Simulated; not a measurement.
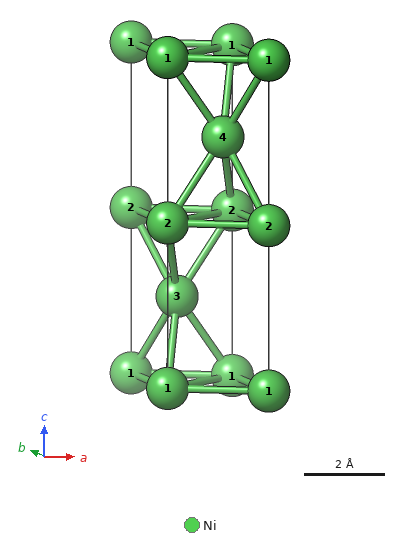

Figure 1. The structure (ball-and-stick view of the cell of the calculation, seen slightly off an axis; atoms are numbered from 1 in the order of the input).

Single-point calculation of Ni

- system: Ni (4 atoms in the cell)
- method: DFT, RPBE, plane waves (420 eV) with PAW, scalar-relativistic, spin-polarised

It belongs to a series of runs on one base structure; here: volume × 1.08. Figures and captions count atoms from 1; the log counts them from 0 in places.

The input:
```yaml
crystal:
  lattice:
    - [2.5779212992, 0.0, 0.0]
    - [-1.2889606496, 2.232545334, 0.0]
    - [0.0, 0.0, 8.4370345606]
  atoms:
    - { symbol: Ni, position: [0.0, 1.0, 1.0], spin: 0.702 }
    - { symbol: Ni, position: [0.0, 1.0, 0.5], spin: 0.702 }
    - { symbol: Ni, position: [0.3333333333, 0.6666666667, 0.25], spin: 0.71 }
    - { symbol: Ni, position: [0.6666666667, 0.3333333333, 0.75], spin: 0.71 }
hamiltonian:
  xc: rpbe
  pseudopotentials:
    kind: paw
    paw:
      Ni: "pseudopotentials/Ni.paw"
basis:
  ecutwfc: 420
  fft_grid_basis: typed
kpoints:
  mp_grid: { grid: [16, 16, 5], shift: [0, 0, 0] }
magnetization:
  spin_polarized: true
scf:
  occupations: { method: fermi_dirac, width: 0.05 }
  lower_state_search: "off"
output:
  stress: true
  write_density: true
  write_potential: true
  elf: true
  volumetric_format: npy
```

Hardware: 2 threads of an Arm (aarch64) CPU, shared host.

Output:
```
Engine: dft, aarch64-unknown-linux-gnu
Pseudopotentials: kind: paw
Pseudopotential: Ni, paw, valence charge 18, recommended cutoff 420 eV (normal), [file]
Functional definition: RPBE
  parameter kappa = 0.804
  parameter beta = 0.06672455060314922
  exchange = rpbe_x(kappa = kappa, mu = beta*pi^2/3)
  correlation = pbe_c(beta = beta)
Crystal: 4 atoms, lattice volume = 48.558 Å³
Basis set: ecut = 420 eV, 959 PW (Γ)
Bands: 45, of which v1, the nominal top of the filled ones, is band 36 counted from 1 (35 counted from 0)
Symmetry: 24 space group operations
Space group: P63/mmc (ITA 194), of the structure as read, at distance tolerance 3.6e-5 Å
Magnetic group: BNS 194.263 (UNI 1493), of the structure as read, at distance tolerance 3.6e-5 Å
k-points: 90 of 1280
Non-local potential: Ni, projectors of the file, l = 0: 3, l = 1: 2, l = 2: 3, l = 3: 1
PAW form: soft (Blöchl's): semilocal exchange-correlation on the pseudo side does not see the compensation charge
PAW frozen core: Ni, regenerated for the run's functional, and the local potential with it (the file was generated under x = pbe(κ = 0.804, μ = 0.2195149727645171), c = pbe(β = 0.06672455060314922))
PAW one-centre angular grid: Ni, 590 points (default); XC on 64 Gauss nodes
Initial density: superposition of atomic densities (chi_scale 0.1, normalization cell)
Starting moments: Σ|m| = 2.824 μB on 4 of 4 sites
Initial wavefunctions: pseudopotential atomic-orbital guess
Functional: x = rpbe, c = pbe(β = 0.06672455060314922)
iter 1 solved again at ethr=1.72e-3 eV; its pass at ethr=3.10e-3 eV (dr2=1.24e0 eV) is discarded
SCF iter   1: F=—  HF=-23378.832352 eV  |F-HF|=—  |Δ(HF+E_count)|=         —  Δρ=3.99e-2 (↑3.99e-2 ↓3.09e-2)  dr2=1.24e0  dr2_m=2.84e-2  M=2.430 μB ∫|m|=2.563 μB  β_m=0.30  ethr=1.72e-3  ⟨swp⟩=1.5  Hψ=35431  notcnv=0
preconditioner: auto → Kerker (q_TF=auto, 2.913 Å⁻¹)  [metal: Δε(μ)=0.005 eV  Ē_g=8.539 eV  σ=0.050 eV  W_gap=0.02  n_scr=24 (ndim 8)  ℏωp=33.7 eV  f_vac=0.000  D(μ)=9.57/eV (n_scr^D=190)]
spin=Collinear: Kerker preconditioning applied to the charge; magnetization (m = ρ↑ − ρ↓) channel mixes plain (no charge-response kernel on spin).
SCF iter   2: F=—  HF=-23378.760398 eV  |F-HF|=—  |Δ(HF+E_count)|=   7.20e-2  Δρ=1.67e-2 (↑1.67e-2 ↓9.89e-3)  dr2=1.03e-1  dr2_m=3.88e-2  M=2.523 μB ∫|m|=2.704 μB  β_m=0.30  ethr=1.72e-3  ⟨swp⟩=2.5  Hψ=12647  notcnv=0
SCF iter   3: F=—  HF=-23378.774130 eV  |F-HF|=—  |Δ(HF+E_count)|=   1.37e-2  Δρ=1.86e-2 (↑1.47e-2 ↓1.86e-2)  dr2=2.66e-1  dr2_m=4.70e-2  M=2.534 μB ∫|m|=2.762 μB  β_m=0.30  ethr=1.44e-4  ⟨swp⟩=2.0  Hψ=10233  notcnv=0  defer=184
SCF iter   4: F=—  HF=-23378.775596 eV  |F-HF|=—  |Δ(HF+E_count)|=   1.47e-3  Δρ=1.23e-2 (↑1.23e-2 ↓6.32e-3)  dr2=3.92e-2  dr2_m=2.58e-2  M=2.552 μB ∫|m|=2.818 μB  β_m=1.00  ethr=1.44e-4  ⟨swp⟩=2.0  Hψ=9083  notcnv=0  defer=194
SCF iter   5: F=—  HF=-23378.753492 eV  |F-HF|=—  |Δ(HF+E_count)|=   2.21e-2  Δρ=7.68e-3 (↑2.29e-3 ↓7.68e-3)  dr2=1.60e-2  dr2_m=6.33e-3  M=2.576 μB ∫|m|=2.937 μB  β_m=1.00  ethr=5.45e-5  ⟨swp⟩=2.0  Hψ=11097  notcnv=0  defer=267
SCF iter   6: F=—  HF=-23378.763949 eV  |F-HF|=—  |Δ(HF+E_count)|=   1.05e-2  Δρ=4.02e-3 (↑1.27e-3 ↓4.02e-3)  dr2=4.46e-3  dr2_m=1.62e-3  M=2.598 μB ∫|m|=2.993 μB  β_m=1.00  ethr=2.23e-5  ⟨swp⟩=2.4  Hψ=10720  notcnv=0  defer=278
SCF iter   7: F=—  HF=-23378.772800 eV  |F-HF|=—  |Δ(HF+E_count)|=   8.85e-3  Δρ=3.10e-3 (↑5.40e-4 ↓3.10e-3)  dr2=2.92e-3  dr2_m=1.05e-3  M=2.626 μB ∫|m|=3.036 μB  β_m=1.00  ethr=6.20e-6  ⟨swp⟩=2.0  Hψ=12133  notcnv=0  defer=291
SCF iter   8: F=—  HF=-23378.776397 eV  |F-HF|=—  |Δ(HF+E_count)|=   3.60e-3  Δρ=2.10e-3 (↑2.92e-4 ↓2.10e-3)  dr2=1.28e-3  dr2_m=5.25e-4  M=2.646 μB ∫|m|=3.066 μB  β_m=0.30  ethr=4.05e-6  ⟨swp⟩=1.0  Hψ=7905  notcnv=0  defer=291
Mixer restart at iter 8: flushing history
spin-set hold released at iteration 8 (site moments contracting): the magnetisation degrees of freedom join the quasi-Newton model from the next iteration; the mixer history was flushed
SCF iter   9: F=—  HF=-23378.780511 eV  |F-HF|=—  |Δ(HF+E_count)|=   4.11e-3  Δρ=2.36e-3 (↑9.53e-4 ↓2.36e-3)  dr2=9.20e-4  dr2_m=1.12e-3  M=2.663 μB ∫|m|=3.088 μB  β_m=0.65  ethr=1.78e-6  ⟨swp⟩=1.2  Hψ=7892  notcnv=0  defer=291
SCF iter  10: F=—  HF=-23378.788277 eV  |F-HF|=—  |Δ(HF+E_count)|=   7.77e-3  Δρ=1.16e-2 (↑3.38e-3 ↓1.16e-2)  dr2=8.81e-2  dr2_m=9.74e-3  M=2.707 μB ∫|m|=3.147 μB  β_m=0.18  ethr=1.28e-6  ⟨swp⟩=2.0  Hψ=15310  notcnv=0  defer=291  recentre
SCF iter  11: F=—  HF=-23378.784134 eV  |F-HF|=—  |Δ(HF+E_count)|=   4.14e-3  Δρ=2.30e-3 (↑1.30e-3 ↓2.30e-3)  dr2=8.46e-4  dr2_m=1.29e-3  M=2.694 μB ∫|m|=3.130 μB  β_m=0.30  ethr=1.28e-6  ⟨swp⟩=2.0  Hψ=15403  notcnv=0  defer=299
SCF iter  12: F=—  HF=-23378.786014 eV  |F-HF|=—  |Δ(HF+E_count)|=   1.88e-3  Δρ=6.02e-4 (↑6.02e-4 ↓2.80e-4)  dr2=3.76e-5  dr2_m=8.05e-5  M=2.742 μB ∫|m|=3.196 μB  β_m=0.34  ethr=1.18e-6  ⟨swp⟩=2.2  Hψ=12236  notcnv=0  defer=300
SCF iter  13: F=—  HF=-23378.786167 eV  |F-HF|=—  |Δ(HF+E_count)|=   1.54e-4  Δρ=1.03e-4 (↑6.59e-5 ↓1.03e-4)  dr2=4.81e-6  dr2_m=1.54e-6  M=2.759 μB ∫|m|=3.220 μB  β_m=0.42  ethr=5.23e-8  ⟨swp⟩=2.0  Hψ=14352  notcnv=0  defer=301
SCF iter  14: F=—  HF=-23378.786170 eV  |F-HF|=—  |Δ(HF+E_count)|=   2.75e-6  Δρ=9.31e-5 (↑5.28e-5 ↓9.31e-5)  dr2=5.96e-6  dr2_m=9.15e-7  M=2.760 μB ∫|m|=3.223 μB  β_m=0.58  ethr=6.68e-9  ⟨swp⟩=2.1  Hψ=12370  notcnv=0  defer=301
SCF iter  15: F=—  HF=-23378.786172 eV  |F-HF|=—  |Δ(HF+E_count)|=   1.42e-6  Δρ=6.18e-5 (↑1.37e-5 ↓6.18e-5)  dr2=1.54e-6  dr2_m=3.08e-7  M=2.762 μB ∫|m|=3.225 μB  β_m=0.79  ethr=6.68e-9  ⟨swp⟩=2.0  Hψ=11135  notcnv=0  defer=301
iter 16 did not close the SCF: its close was put off for a magnetic moment that had not settled (scf_convergence_deferred on its scf_iter line)
SCF iter  16: F=-23378.786172 eV  HF=-23378.786172 eV  |F-HF|=2.58e-8  |Δ(HF+E_count)|=   4.59e-7  Δρ=1.47e-5 (↑1.21e-5 ↓1.47e-5)  dr2=6.55e-8  dr2_m=5.44e-8  M=2.762 μB ∫|m|=3.225 μB  β_m=0.90  ethr=1.39e-10  ⟨swp⟩=11.2  Hψ=60097  notcnv=0
SCF iter  17: F=-23378.786172 eV  HF=-23378.786172 eV  |F-HF|=3.97e-9  |Δ(HF+E_count)|=   4.18e-8  Δρ=5.34e-6 (↑2.91e-6 ↓5.34e-6)  dr2=1.32e-8  dr2_m=1.42e-9  M=2.762 μB ∫|m|=3.225 μB  ethr=9.09e-11  ⟨swp⟩=6.0  Hψ=47530  notcnv=0
SCF 1 converged in 17 iterations: F = -23378.786172 eV  dr2 = 1.32e-8
  greatest PAW one-centre occupation: 1.001 electrons in one spin orbital (limit 2), on the Ni atom at site 0 (counted from 0), in its partial waves of l = 1
```

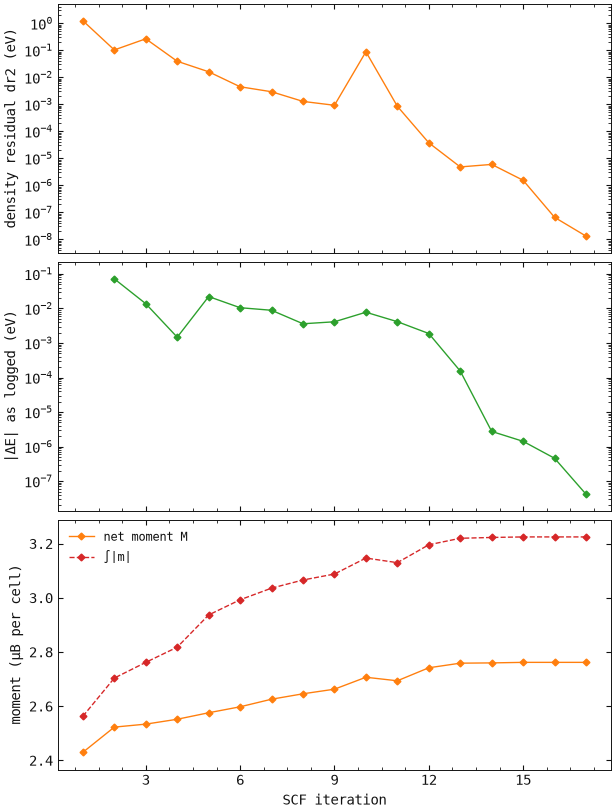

Figure 2. Convergence of the self-consistent field: density residual dr2, size of the energy change and magnetic moment against the SCF iteration. The residual falls unevenly and jumps up by a factor of two or more 2 times on the way down. The net moment goes from 2.4 to 2.8 μB per cell.

```
SCF converged after 17 iterations
Magnetization: 2.7616 μB (37.3808 up, 34.6192 down)
Absolute magnetization: 3.2284 μB (∫|ρ↑−ρ↓|, with the PAW one-centre terms)
Spin contamination: 0.0438 ħ² per cell (⟨S²⟩ above its minimum at these occupations)
Per-site moments (μB) at R_I (Å): [(0.7344126851283207, 1.0633925359047138), (0.7344126851283208, 1.0633925359047138), (0.7421731700596882, 1.0633925359047138), (0.7421731700596882, 1.0633925359047138)]
Free energy (F): -23378.786172 eV
Harris-Foulkes:  -23378.786172 eV  (|F-HF|=3.97e-9)
Internal energy: -23378.717578 eV  (E = F + TS)
E sigma→0 (E₀):  -23378.751875 eV
Entropy (-TS):   -0.068594 eV (-17.149 meV/atom)
Fermi energy:    15.989186 eV
--- Per-component energies (eV) ---
  E_band       = -1283.999711
  E_kinetic    = 1119.583491
  E_local      = -14467.952048  (includes V_loc(G=0)·N_el)
  E_nonlocal   = 2547.524118
  E_hartree    = 6028.255571
  E_xc         = -334.922927
  E_vxc        = -430.983628  (∫ρ·V_xc dr)
  E_paw        = -6544.815474  (= ΣΔE_a)
  E_vpaw       = -2108.669030  (= ΣTr[D̂ρ^β])
  E_aug_tail   = 0.002077  (compensation charges beyond the density's cutoff)
  E_ewald      = -11726.215005
  E_core_change = -0.177381  (= ΣΔE_core)
  E_smearing   = -0.068594  (= −TS)
  E_closure    = 0.000000  (closes the sum)
  Σ components = -23378.786172   (vs F -23378.786172, Δ=0.00e0)
--- Stress (GPa, compression-positive) ---
      -11.395579      -0.000000      -0.000000
        0.000000     -11.395579       0.000000
       -0.000000       0.000000     -11.364225
  P = ⅓ Tr σ = -11.3851 GPa (-113.851 kbar)
--- Band table (eV; the first three rows and the last of 180) ---
  k-point 0 ↑: bands = ["-87.7291", "-87.7249", "-87.7058", "-87.7017", "-48.0857", "-48.0296", "-47.9961", "-47.9745", "-47.9745", "-47.9682", "-47.9682", "-47.9572", "-47.9572", "-47.9508", "-47.9508", "-47.9394", "7.5979", "9.6693", "9.6727", "11.6046", "13.4275", "13.4915", "13.7116", "13.7303", "13.7303", "13.7438", "13.7438", "13.9167", "13.9167", "13.9387", "13.9387", "14.5704", "14.5704", "14.7894", "14.7894", "14.9705", "14.9705", "15.2477", "15.2477", "15.7617", "20.7984", "29.1676", "29.1790", "37.2408", "37.8916"]
  k-point 1 ↑: bands = ["-87.7288", "-87.7254", "-87.7054", "-87.7020", "-48.0823", "-48.0404", "-47.9851", "-47.9740", "-47.9740", "-47.9690", "-47.9690", "-47.9563", "-47.9563", "-47.9513", "-47.9513", "-47.9429", "7.6880", "8.9760", "10.3975", "11.5612", "13.4750", "13.5669", "13.6916", "13.7462", "13.7462", "13.7564", "13.7564", "13.8976", "13.8976", "13.9163", "13.9163", "14.5929", "14.5929", "14.7648", "14.7648", "15.0070", "15.0070", "15.2262", "15.2262", "15.3553", "21.4189", "26.8924", "31.5701", "37.2934", "37.7343"]
  k-point 2 ↑: bands = ["-87.7278", "-87.7266", "-87.7042", "-87.7029", "-48.0726", "-48.0578", "-47.9728", "-47.9728", "-47.9709", "-47.9709", "-47.9677", "-47.9544", "-47.9544", "-47.9527", "-47.9526", "-47.9526", "7.9556", "8.3914", "11.0150", "11.3949", "13.5578", "13.6361", "13.7866", "13.7866", "13.7888", "13.7888", "13.8559", "13.8559", "13.8650", "13.8650", "13.8998", "14.5609", "14.6476", "14.6476", "14.7110", "14.7110", "15.0854", "15.0854", "15.1670", "15.1670", "22.8897", "24.7732", "34.0380", "36.4594", "37.4442"]
  k-point 89 ↓: bands = ["-86.7787", "-86.7787", "-86.7685", "-86.7684", "-47.1573", "-47.1554", "-47.1525", "-47.1464", "-47.1321", "-47.1268", "-47.1246", "-47.1183", "-47.0836", "-47.0823", "-47.0746", "-47.0689", "13.1645", "13.1703", "13.2103", "13.2351", "13.3972", "13.4135", "13.4551", "13.5003", "14.1461", "14.1822", "14.2186", "14.2613", "15.0499", "15.0628", "15.4217", "15.4491", "15.9532", "16.0064", "16.1420", "16.1421", "19.6452", "19.9034", "21.1962", "21.2420", "21.5559", "21.9012", "23.6355", "24.0786", "25.3784"]
```

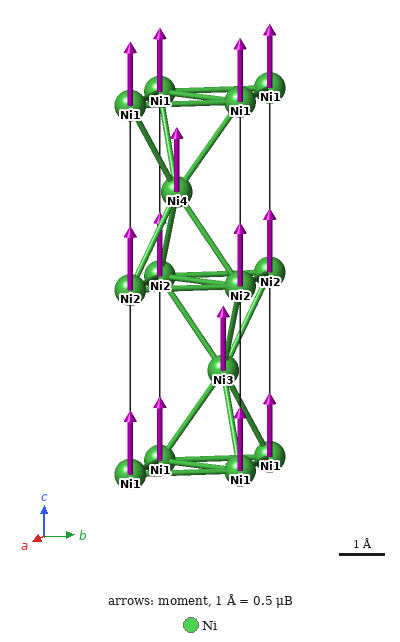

Figure 3. Magnetic moments of the sites as pink arrows (ball-and-stick view of the cell of the calculation, seen slightly off an axis; atoms are numbered from 1 in the order of the input); small moments hardly show. The run is collinear, so the axis drawn is arbitrary. Site moments: Ni3, Ni4 (0.74 μB); Ni1, Ni2 (0.73 μB). They are counted near the atoms and needn't add up to the moment of the cell.

Key numbers:

- outcome: converged
- space group (tolerance 0.01 Å): P6₃/mmc (194)
- electrons treated: 72
- free energy: −23378.7862 eV
- Fermi energy: 15.989 eV
- net moment of the cell: 2.76 μB
- integrated absolute moment: 3.23 μB
- pressure: −11.39 GPa
- wall time: 21 s (CPU time 40 s)
- peak memory: 0.56 GiB

The cell is under a tension of 11.4 GPa at this level, so it is not at its volume of zero pressure.
